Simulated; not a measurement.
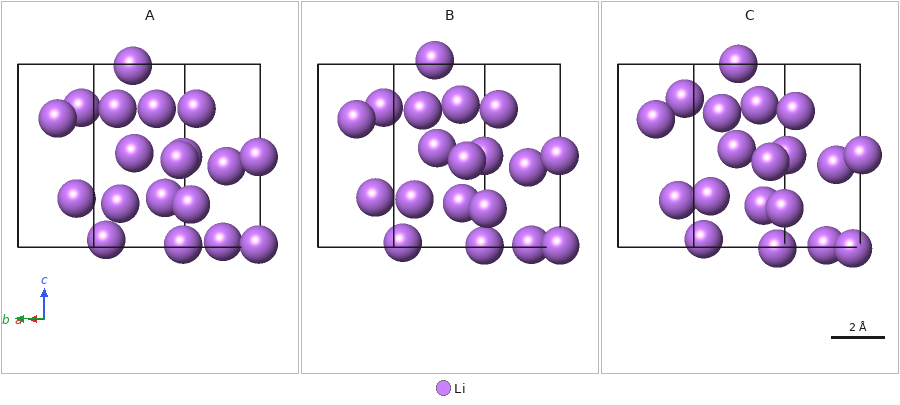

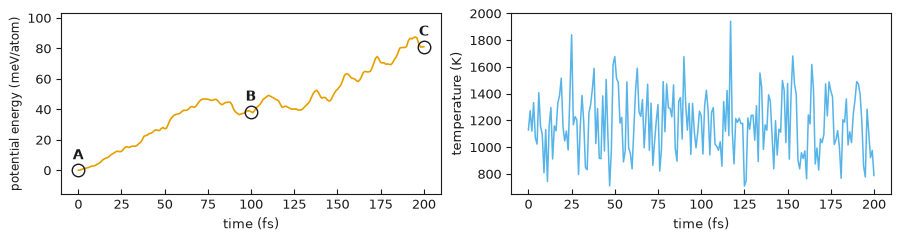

Molecular dynamics of Li with an interstitial Li (17 atoms in the cell), 200 fs long. Frames (A at 0 fs, B at 100 fs, C at 200 fs) and the history of the run. A spheres-only model of the simulation cell, seen from a free direction.

The calculation used an electronic-structure code, DFT PBE-D3(BJ), scalar-relativistic, plane waves, PAW. Run with plane-wave cutoff 420 eV; k-point mesh 2 × 2 × 2; Fermi-Dirac smearing 0.1 eV; low-accuracy preset; Langevin thermostat (NVT); set temperature 1200 K; time step 1 fs; friction 1 per fs.

What happens in this trajectory?

Answer. In the second half of the run the atoms are, in the root-mean-square, this far from where they began (common drift taken out): Li 0.29 Å. That is small against the typical shortest distance between atoms in the first frame, about 2.7 Å: the atoms vibrate about their sites and the arrangement holds. Over the second half the temperature averages 1159 K (spread ±233 K). The potential energy still changes at the end, so equilibrium isn't shown. The potential energy in the second half lies on average 57.9 meV per atom above the first frame. The friction is so strong that the slow modes are overdamped, and the motion no longer resembles free dynamics.

Limits of the set-up: the k-point mesh may be coarse for a cell with partly filled bands; the program's low-accuracy preset was used; the periodic images lie only 7.0 Å apart, so the values are limited by the cell's size.

Timing: the PBE-D3(BJ) dynamics run behind this (17 atoms in its input) took 10 min of wall time on one thread of Arm Neoverse V2, with a peak memory of 0.53 GiB. Launch command: `dft run input.yaml --threads 1 --pin off --max-ram 3072MiB --backend cpu --events-out ev --progress --plain --runs-dir out`. The host was shared, so the time is rough. The program was a development build.
